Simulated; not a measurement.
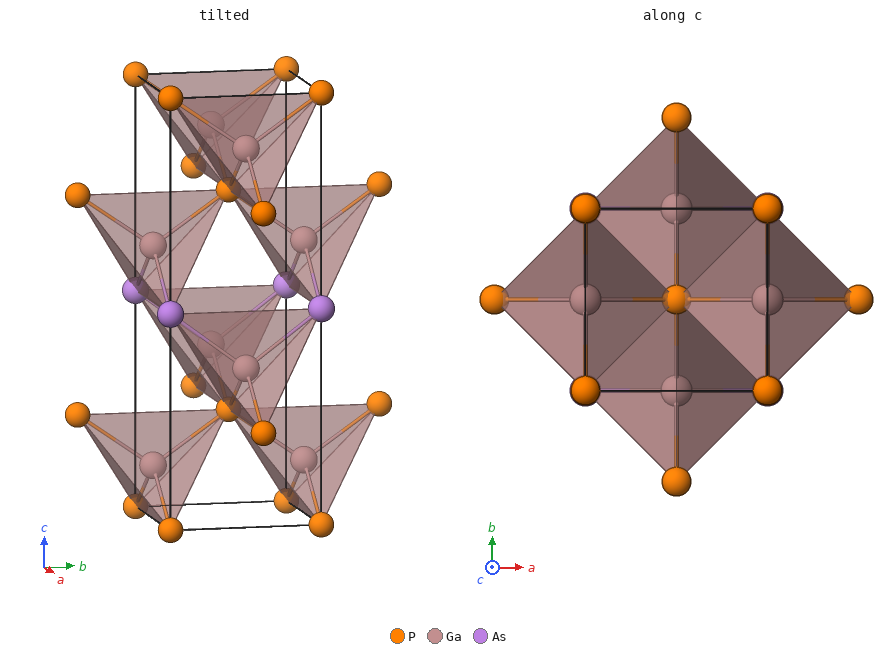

View slightly off an axis and along the c axis, drawn as a polyhedral model. Lines trace the edges of the conventional unit cell. A few atoms beyond the faces are included.

Ga4AsP3, space group P-4m2 (No. 115), a = 3.89 Å, b = 3.89 Å, c = 11.00 Å, α = 90.00°, β = 90.00°, γ = 90.00°.

Theory: difference of finished runs, DFT, PBE, plane waves, PAW. Numerical settings: wavefunction cutoff 420 eV.

> Predict the gap.

A semiconductor at this level, with a gap of 1.42 eV.

The initial geometry was a structure type filled with these elements by a generator (whether the compound takes this form wasn't checked). Earlier steps of the study, as a rule a relaxation of our own, may have changed the cell and positions, so they can lie some per cent off the listed ones. A calculation with the program used it as input.
